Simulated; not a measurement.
Structure data:

```yaml
crystal:
  lattice:
    - [5.11500, 0.00000, 0.00000]
    - [0.00000, 5.11500, 0.00000]
    - [0.00000, 0.00000, 5.11500]
  atoms:
    - { symbol: Hf, position: [0.00000, 0.00000, 0.00000] }
    - { symbol: O, position: [0.25000, 0.75000, 0.75000] }
    - { symbol: O, position: [0.25000, 0.25000, 0.75000] }
    - { symbol: Hf, position: [0.00000, 0.50000, 0.50000] }
    - { symbol: O, position: [0.25000, 0.25000, 0.25000] }
    - { symbol: O, position: [0.25000, 0.75000, 0.25000] }
    - { symbol: Hf, position: [0.50000, 0.00000, 0.50000] }
    - { symbol: O, position: [0.75000, 0.75000, 0.25000] }
    - { symbol: O, position: [0.75000, 0.25000, 0.25000] }
    - { symbol: Hf, position: [0.50000, 0.50000, 0.00000] }
    - { symbol: O, position: [0.75000, 0.25000, 0.75000] }
    - { symbol: O, position: [0.75000, 0.75000, 0.75000] }
```

### Give a crystallographic description of this input.

Chemical formula HfO2. The atoms follow space group Fm-3m (No. 225); the Bravais lattice is face-centred cubic. It adopts the structure known as fluorite (CaF₂ type). Cell content: 4 Hf, 8 O, that is 4 formula units. Around each Hf lie eight O in a cubic arrangement at 2.21 Å. The neighbours of O are four Hf in a tetrahedral arrangement at 2.21 Å. Not all metal-metal contacts are counted. The bonds build a three-dimensional framework.

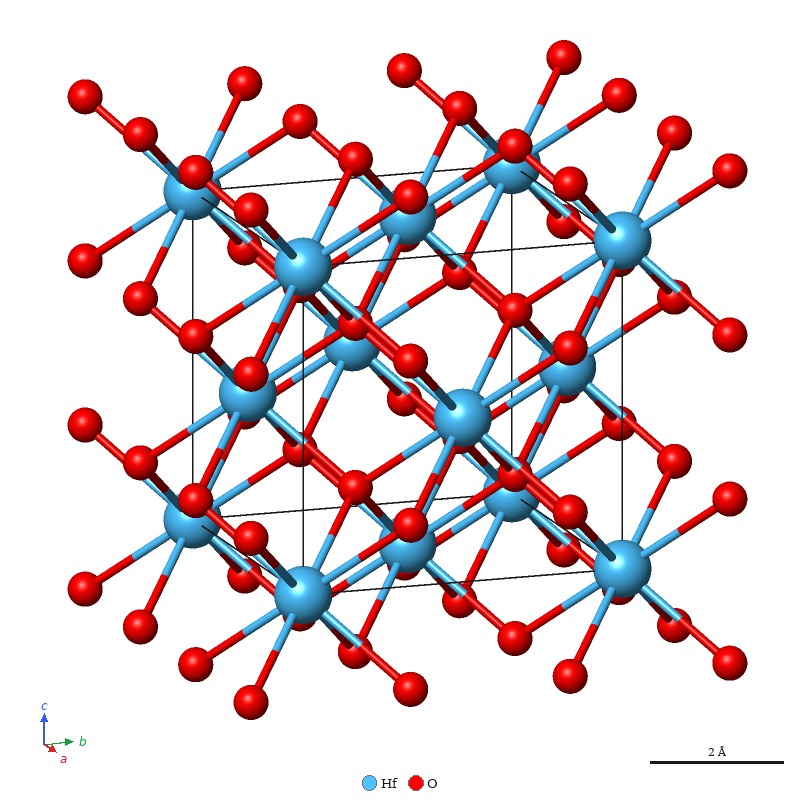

A ball-and-stick rendering, viewed slightly off an axis. The edges of the conventional unit cell are marked. The bonded neighbours beyond the faces are included. Colours: hafnium blue, oxygen red.

The model was built from a structure as deposited in the Crystallography Open Database. Earlier steps of the study may have refined or changed the cell and positions. It went into a calculation with the program.

At this level of theory the cell isn't at rest (stretched, at -16 GPa), so its distances can differ from those at equilibrium, the more so the softer the solid.

Cost: the run behind this (3 atoms in its input) needed 6.7 s of wall time on one thread of Intel Xeon at 2.5 GHz (Skylake/Cascade Lake), with a peak memory of 0.35 GiB. Command: `dft run input.yaml --threads 1 --pin off --max-ram 3072MiB --backend cpu --events-out ev --progress --plain --runs-dir out`. The host was shared with other jobs. The program was a development build.
